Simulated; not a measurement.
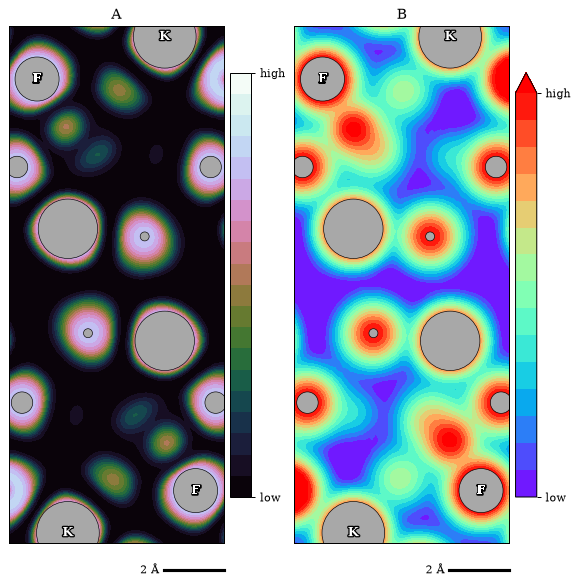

K3LuF6: 2 fields on the (011) plane of the conventional cell, with unlabelled colour scales. Grey discs cover the atomic cores.

Space group R-3; a cell that goes back to a database of computed crystals (as listed there, or changed since), not necessarily the ambient phase; started from the Na3AlF6-148 prototype, which need not be the ambient phase.

These are results of an electronic-structure code, DFT, PBEsol, plane waves, PAW, not measurements.

**The panels show electron localisation function and valence pseudo-density in some order. Assign them.**

Panel A: electron localisation function. Panel B: valence pseudo-density.

Time and hardware: a run of the PBEsol relaxation behind this (10 atoms in its input) took 44 s of wall time on 4 threads of AMD EPYC (Zen 3), with a peak memory of 0.71 GiB. The host was shared, and the program was a development build.
